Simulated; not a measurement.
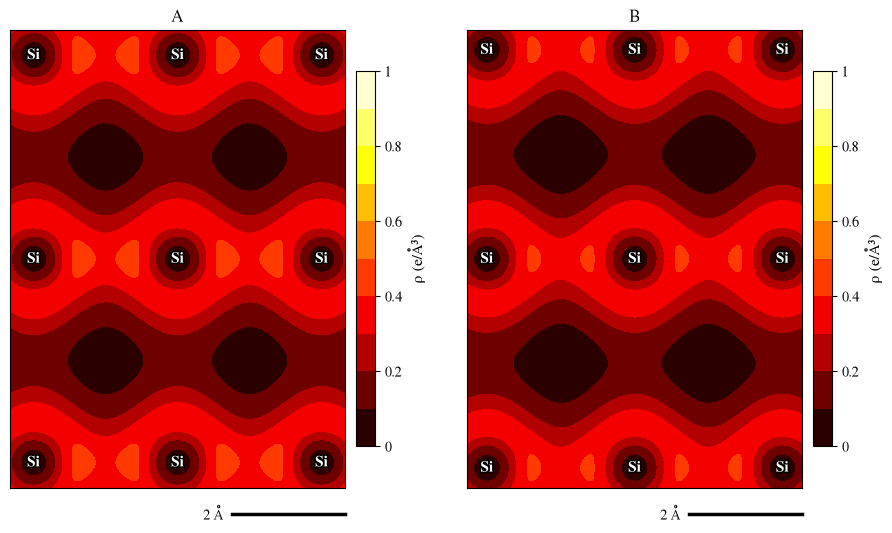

Si. The valence electron density of two cells that differ in size, on the (101) plane of each (indices in the axes of the calculation cell), at one length scale and on one colour scale: B has 17.7 Å³ an atom and A 16.4.

These are results of DFT, revPBE, plane waves (420 eV) with PAW, scalar-relativistic, not measurements.

Core electrons are frozen (PAW), and the valence fields are smoothed inside the atomic spheres.

The larger cell:

```
Si
1.0
     2.60477    0.00000    0.00000
     0.00000    2.60477    0.00000
     0.00000    0.00000    2.60477
Si
1
Cartesian
  0.0000 0.0000 0.0000
```

The smaller cell: a = 2.539 Å, b = 2.539 Å, c = 2.539 Å, α = 90.00°, β = 90.00°, γ = 90.00°.

### What changes from the larger cell to the smaller?

From the larger cell to the smaller, the shortest Si–Si contact goes from 2.60 to 2.54 Å, and the density at its midpoint from 0.35 to 0.39 e/Å³; the pressure goes from −6 to 0.4 GPa.

Cost: of two timed runs behind this (revPBE equation of state), the shorter took 0.4 s of wall time and the longer 0.41 s, on 2 threads (processor not recorded). The program was a development build.
